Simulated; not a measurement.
System: Ta (space group P6/mmm).

How it was computed, with an electronic-structure code: plane-wave DFT, scalar-relativistic PAW made under PBE with cores redone for the functional, no dispersion; the given relaxed cell is scaled uniformly, energy at zero smearing counts from the unscaled cell, pressure at the given Fermi-Dirac smearing is positive in compression. All runs: no spin polarisation.

| setting | value |
| --- | --- |
| smearing width | 0.1 eV |
| k mesh | 9×9×13 |

Settings that differ: r2SCAN: wave cutoff 500 eV; PBE: wave cutoff 420 eV; V(given) differs: r2SCAN 18.41 Å³/atom, PBE 18.65 Å³/atom.

What does the calculation give for the energy change per atom against V/V(given), with one curve for each functional? The cases: r2SCAN; PBE.

The fitted equilibrium volumes, smallest first, are r2SCAN 18.40, PBE 18.63 Å³/atom. The fitted bulk moduli, smallest first, are PBE 185, r2SCAN 191 GPa.

r2SCAN:
```json
{"V/V(given)": "0.88", "energy change per atom (meV)": "190"}
{"V/V(given)": "0.92", "energy change per atom (meV)": "79"}
{"V/V(given)": "0.96", "energy change per atom (meV)": "18"}
{"V/V(given)": "1.00", "energy change per atom (meV)": "0"}
{"V/V(given)": "1.04", "energy change per atom (meV)": "17"}
{"V/V(given)": "1.08", "energy change per atom (meV)": "63"}
{"V/V(given)": "1.12", "energy change per atom (meV)": "134"}
```

PBE:
```json
{"V/V(given)": "0.88", "energy change per atom (meV)": "186"}
{"V/V(given)": "0.92", "energy change per atom (meV)": "77"}
{"V/V(given)": "0.96", "energy change per atom (meV)": "18"}
{"V/V(given)": "1.00", "energy change per atom (meV)": "0"}
{"V/V(given)": "1.04", "energy change per atom (meV)": "17"}
{"V/V(given)": "1.08", "energy change per atom (meV)": "62"}
{"V/V(given)": "1.12", "energy change per atom (meV)": "131"}
```

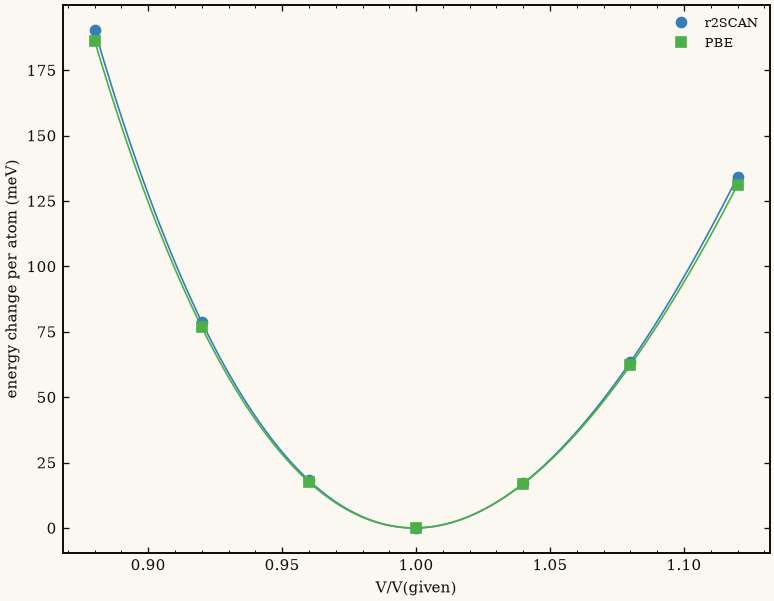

Wall times with 3 atoms in the input: PBE equation of state (7 runs), 7.8 to 17 s each; r2SCAN equation of state (7 runs), 24 to 26 s each. They ran on one thread of Intel Xeon Platinum 8259CL (Skylake/Cascade Lake). Launch command: `dft run input.yaml --threads 1 --pin off --max-ram 3584MiB --backend cpu --events-out ev --progress --plain --runs-dir out`. This isn't a like-for-like benchmark. The hosts were shared with other jobs. The program was a development build.
